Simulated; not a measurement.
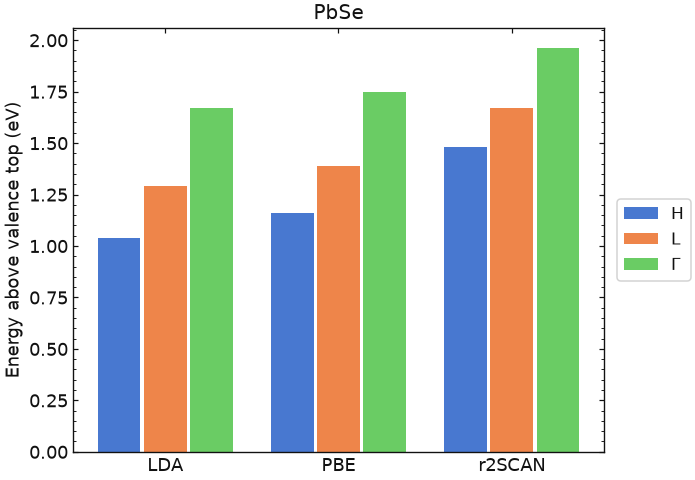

Lowest conduction level at each named k point, counted from the valence-band top at H, by several methods on one cell of PbSe, space group P6_3/mmc, 4 atoms in the cell, relaxed with r2SCAN; a = 5.174 Å, c = 6.213 Å (hexagonal axes). All runs are without spin-orbit coupling and carry no moments.

Question: Does r2SCAN shift these levels rigidly from PBE?

Answer: The shifts are +0.32 eV at H, +0.28 eV at L and +0.21 eV at Γ, and at points that aren't plotted +0.22 eV (A), +0.28 eV (M) and +0.30 eV (K): over the named points that both runs hold, a spread of 0.11 eV on a mean of 0.27 eV, so one shift describes them only roughly.

Question: How do the methods rank at H?

Answer: From low to high: LDA 1.04, PBE 1.16, r2SCAN 1.48 eV.

Question: Do the methods agree on which of these conduction levels is lowest?

Answer: Yes: all put it at H.

| method | program | H (eV) | L (eV) | Γ (eV) |
| --- | --- | --- | --- | --- |
| LDA | unnamed code | 1.04 | 1.29 | 1.67 |
| PBE | unnamed code | 1.16 | 1.39 | 1.75 |
| r2SCAN | unnamed code | 1.48 | 1.67 | 1.96 |

Settings. LDA: built-in PAW set, 6×6×4 k mesh, 420 eV cutoff, fixed occupations. PBE: built-in PAW set, 6×6×4 k mesh, 420 eV cutoff, Fermi-Dirac smearing of 0.02 eV. r2SCAN: built-in PAW set, 6×6×4 k mesh, 500 eV cutoff, fixed occupations.

Spin-orbit coupling is left out, which matters for Pb and Se. The usual form of PbSe is rocksalt. LDA and r2SCAN: the PAW data sets were made with another functional.

Wall times with 4 atoms in the input: LDA single point, 6.9 s; r2SCAN single point, 12 s; PBE band structure, 14 s. They ran on 2 threads (processor not recorded). The times give a sense of scale, and aren't a controlled comparison. The program was a development build.
